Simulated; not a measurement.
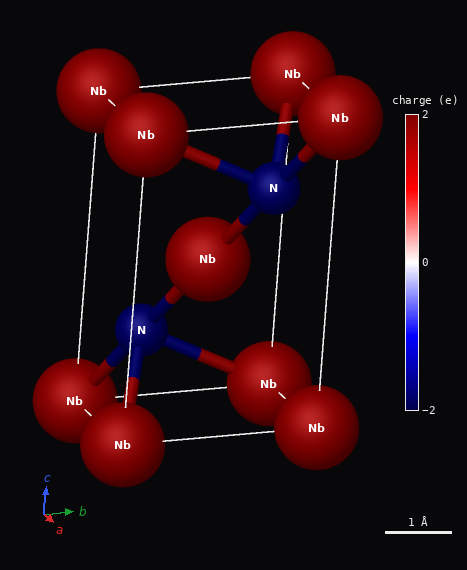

Drawn in the ball-and-stick manner and seen slightly off an axis. The wireframe shows the cell (the run's own, in a reduced setting). The atoms of this NbN cell are coloured by their Bader charge.

The calculation: DFT, PAW plane waves, r2SCAN, with wavefunction cutoff 500 eV, k-points about 0.34 Å⁻¹ apart, Fermi-Dirac smearing of 0.1 eV, collinear spins.

### Summarise the charge transfer.

Most positive: Nb; most negative: N. Charges: about Nb +1.8 e; N -1.8 e.

Note that this is a generated cell, made by putting these elements into a known structure type (the compound may or may not exist in this form), and that it hasn't been relaxed. It went into a calculation with the program.

Run time: the run behind this (4 atoms in its input) needed 54 s of wall time on one thread (processor not recorded). The program was a development build.
